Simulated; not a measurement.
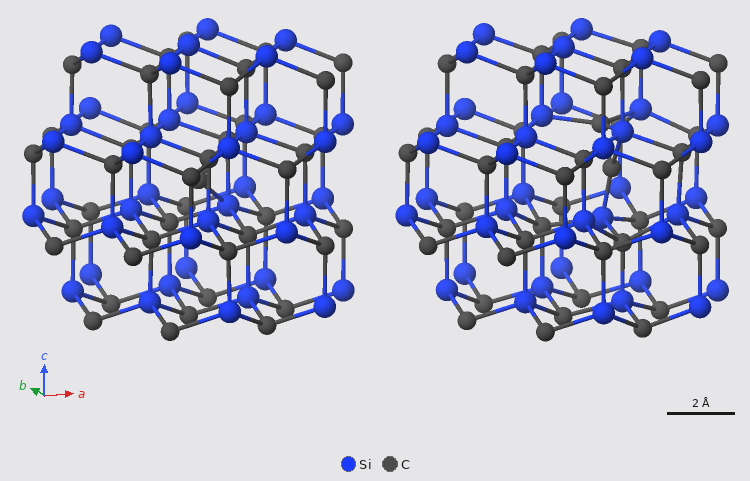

Two geometries of a defect cell of composition Si$_{48}$C$_{49}$ (cell charge −2), drawn at one scale. One is the start of a relaxation, the other its converged end. The picture is a ball-and-stick view of the atoms within 5.8 Å of the atom that moves most (axes of the cell of the calculation (origin shifted)), seen slightly off an axis.

Theory: DFT, PBEsol, PAW, plane waves. Settings: plane-wave cutoff 420 eV; k-point mesh 1 × 1 × 1; mesh shifted by (0.25, 0.25, 0.25); no spin polarisation; atoms relaxed in a fixed cell; force threshold 0.03 eV/Å; at most 80 steps.

**Which one is relaxed?**

The right one is the relaxed one. A C atom moves most: 1.29 Å roughly along [3 0 1]. Largest moves by element: C 1.29 Å, Si 0.37 Å. The cell stays as it was. Near-neighbour distances that change, for instance: C–Si 2.218 → 3.417 Å, C–Si 3.499 → 2.590 Å, C–Si 1.984 → 2.836 Å, C–Si 2.208 → 2.864 Å. New near contacts form, among them: C–Si (2.23 → 1.79 Å). Bond angles that change, for instance: Si–C–C 71.6° → 130.6°, C–Si–C 162.6° → 106.6°, Si–C–C 161.1° → 106.4°. The energy falls by 4.710 eV per cell of the calculation in 12 accepted moves (15 points after the start). Largest force component: 3.5 eV/Å at the start, 0.014 eV/Å at the end. The line search rejected the trial steps at points 7, 10 of the run, counted from 0. 1 step only repeated the SCF at the same geometry. Cost: 9 s on 1 × NVIDIA GB200 with 8 threads of Arm Neoverse-V2, peak memory 1.9 GiB.

Limits of the set-up: the cell is charged, on a uniform background, and energies carry no finite-size correction.
